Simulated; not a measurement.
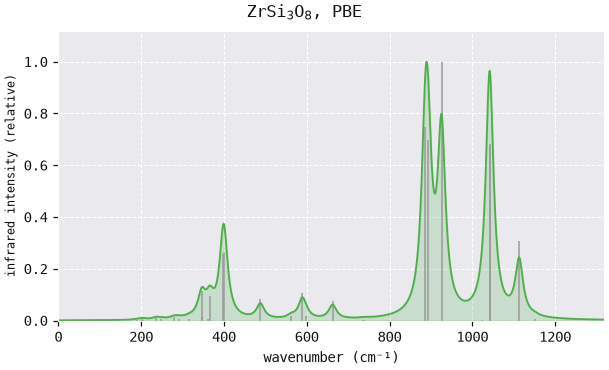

Computed with an electronic-structure code: infrared-active and silent optical phonons at the zone centre of an insulator with atoms at rest in the given cell, intensity summed over the level, zero macroscopic field, imaginary frequencies are negative; PAW. Level: PBE, no spin polarisation.

- wave cutoff: 420 eV
- k mesh: 4×4×4
- occupations: fixed
- pressure: 0 GPa

The given structure:
```
CELL_PARAMETERS angstrom
3.76329 -3.83106 -0.00046
3.76329 3.83106 -0.00046
-0.00420 0.00000 7.61347
ATOMIC_POSITIONS crystal
Zr 0.47984 0.52016 0.00000
Si 0.97515 0.47605 0.73037
Si 0.52395 0.02485 0.26963
Si 0.02310 0.97690 0.50000
O 0.04203 0.23984 0.60580
O 0.53173 0.85780 0.09014
O 0.14220 0.46827 0.90986
O 0.76016 0.95797 0.39420
O 0.03777 0.73932 0.63167
O 0.53792 0.31487 0.20869
O 0.68513 0.46208 0.79131
O 0.26068 0.96223 0.36833
```

Caption: Infrared spectrum of the zone-centre phonons for ZrSi₃O₈, space group C2 (No. 5) (cell built by us, not taken from a database). Lines are broadened by Lorentzians of 23 cm⁻¹ full width; the spectrum is scaled to its strongest line. These are zero-field (TO) frequencies; inactive modes don't show.

The strongest infrared line is at 925.5 cm⁻¹, followed by 886.1 (75 % of it), 892.6 (70 % of it) and 1041.9 (68 % of it).

Cost: the PBE phonon run behind this took 2.6 min of wall time on 4 threads of Intel Xeon 6975P-C (Granite Rapids), with a peak memory of 2 GiB. Command: `dft run input.yaml --threads 4 --pin off --max-ram 8192MiB --backend cpu --events-out ev --progress --plain --runs-dir out`. The host was shared, so the time is rough. The program was a development build.
